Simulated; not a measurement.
Rh (Fd-3m, No. 227): the geometry relaxed with the program, DFT, r2SCAN, plane waves (500 eV) with PAW, scalar-relativistic; the starting structure was generated, so it need not be a known form of this composition.

```cif
data_structure
_symmetry_space_group_name_H-M 'Fd-3m:1'
_symmetry_Int_Tables_number 227
_cell_length_a 5.4623
_cell_length_b 5.4623
_cell_length_c 5.4623
_cell_angle_alpha 90.000
_cell_angle_beta 90.000
_cell_angle_gamma 90.000
_cell_volume 162.98
loop_
_atom_site_label
_atom_site_type_symbol
_atom_site_symmetry_multiplicity
_atom_site_Wyckoff_symbol
_atom_site_fract_x
_atom_site_fract_y
_atom_site_fract_z
_atom_site_occupancy
Rh1 Rh 8 b 0.25000 0.25000 0.75000 1
```

**What will a projected-potential map along [110] show? Computed as the sum of neutral-atom potentials (tabulated electron scattering factors, B = 0.5 Å²) projected along the beam and smoothed by 0.25 Å; brighter is more positive.**

The columns repeat on a centred rectangular net of 3.86 × 5.46 Å (plane group c2mm). All columns are alike (Rh). The shortest distance between visible columns is 1.37 Å in projection. Along the beam the structure repeats every 3.86 Å (by the cell; the image doesn't show it).

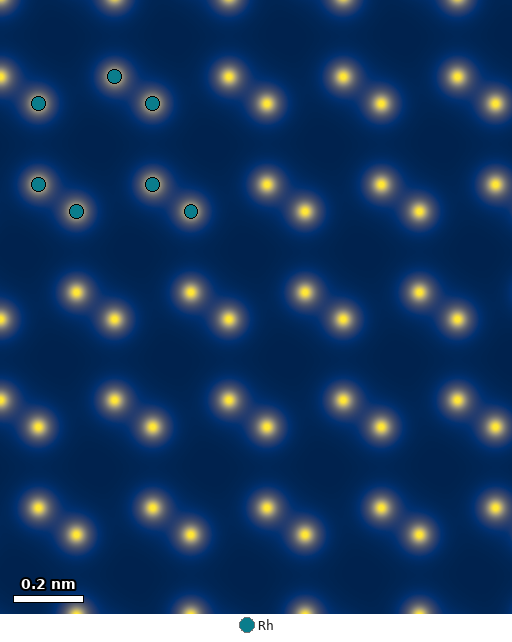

The simulated image, with the columns of the model marked in one corner.

**What mean inner potential do neutral atoms give for this crystal?**

About 22 V (the sum of the forward scattering factors over the cell volume; bonding usually lowers the true value).

A run of the r2SCAN relaxation behind this (2 atoms in its input) took 54 s of wall time on 2 threads of Intel Xeon Platinum 8488C (Sapphire Rapids), with a peak memory of 0.55 GiB. The command was `dft run input.yaml --threads 2 --pin off --max-ram 6144MiB --backend cpu --events-out ev --progress --plain --runs-dir out`. The host was shared, and the program was a development build.
